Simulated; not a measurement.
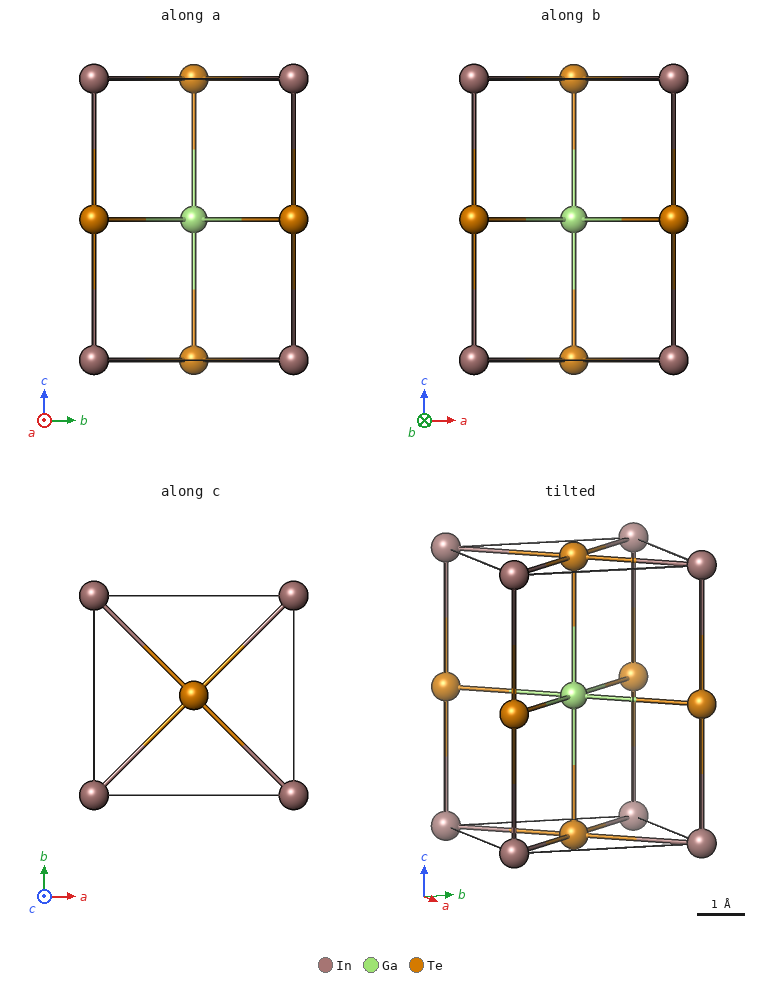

An orthographic ball-and-stick view of the structure, along the a axis, along the b axis, along the c axis and slightly off an axis. The box is the conventional unit cell; atoms on or close to its faces, edges and corners are drawn wherever they repeat.

Lattice parameters: a = 4.338 Å, b = 4.338 Å, c = 6.117 Å, α = 90.00°, β = 90.00°, γ = 90.00°.

Question: Write down what is shown as a table of Wyckoff sites.

Answer: Space group P4/mmm (No. 123).
```csv
atom,site,x,y,z
In,1a,0.0000,0.0000,0.0000
Ga,1d,0.5000,0.5000,0.5000
Te,1c,0.5000,0.5000,0.0000
Te,1b,0.0000,0.0000,0.5000
```

The model was built from a structure type filled with these elements by a generator (whether the compound takes this form wasn't checked). Earlier steps of the study, as a rule a relaxation of our own, may have changed the cell and positions, so they can lie some per cent off the listed ones. The program was used for an electronic-structure calculation on it.

Cost: the PBE elastic-constant run behind this (4 atoms in its input) took 3.2 min on one thread of Intel Xeon Gold 6455B (Sapphire Rapids), with a peak memory of 1.1 GiB. The host was shared, and the program was a development build.
